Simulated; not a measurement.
System: HfO₂, space group I4_1/amd (No. 141) (cell built by us, not taken from a database).

Structure:
```
Hf O
1.0
    -1.99177    1.99177    5.26463
     1.99177   -1.99177    5.26463
     1.99177    1.99177   -5.26463
Hf O
2 4
Direct
  0.00000 0.00000 0.00000
  0.75000 0.25000 0.50000
  0.95199 0.45199 0.50000
  0.20199 0.20199 0.00000
  0.54801 0.04801 0.50000
  0.79801 0.79801 0.00000
```

Calculation: perturbation theory at the zone centre of a relaxed insulator, optical modes (intensities summed over a level), dielectric tensors and Born charges, a negative frequency is imaginary, spin-unpolarised plane waves. Level: PBEsol.

```json
{"setting": "periodic directions", "value": "3"}
{"setting": "potentials", "value": "PAW"}
{"setting": "wave cutoff", "value": "420 eV"}
{"setting": "k mesh", "value": "8×8×8"}
```

Predict the infrared spectrum of the zone-centre phonons.

The strongest infrared line is at 477.9 cm⁻¹, followed by 362.9 (41 % of it) and 259.9 (21 % of it).

| frequency (cm⁻¹) | degeneracy | infrared ((debye/Å)²/amu) |
| --- | --- | --- |
| 112.8 | 2 | 0 |
| 152.9 | 2 | 0 |
| 219.7 | 1 | 0 |
| 259.9 | 2 | 21.6 |
| 362.9 | 1 | 41.5 |
| 477.9 | 2 | 101 |
| 492.8 | 1 | 0 |
| 525.7 | 1 | 0 |
| 547.2 | 1 | 0 |
| 645.4 | 2 | 0 |

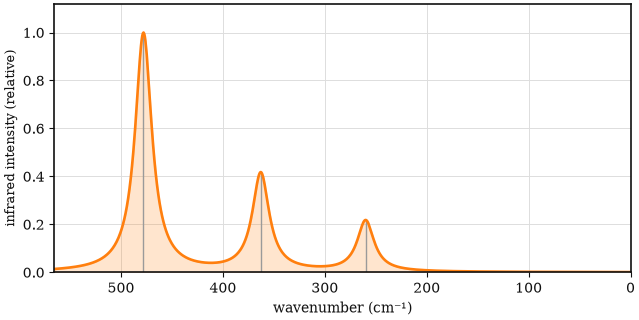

Lines are broadened by Lorentzians of 20 cm⁻¹ full width; the spectrum is scaled to its strongest line. These are zero-field (TO) frequencies; inactive modes don't show.

Keep in mind: empty bands loosely converged; reference bands not vouched for.

Cost: the PBEsol phonon run behind this needed 94 s (wall time) on one NVIDIA H100 GPU, with 2 threads of AMD EPYC 7R13 (Zen 3). The host was shared with other jobs. The program was a development build.
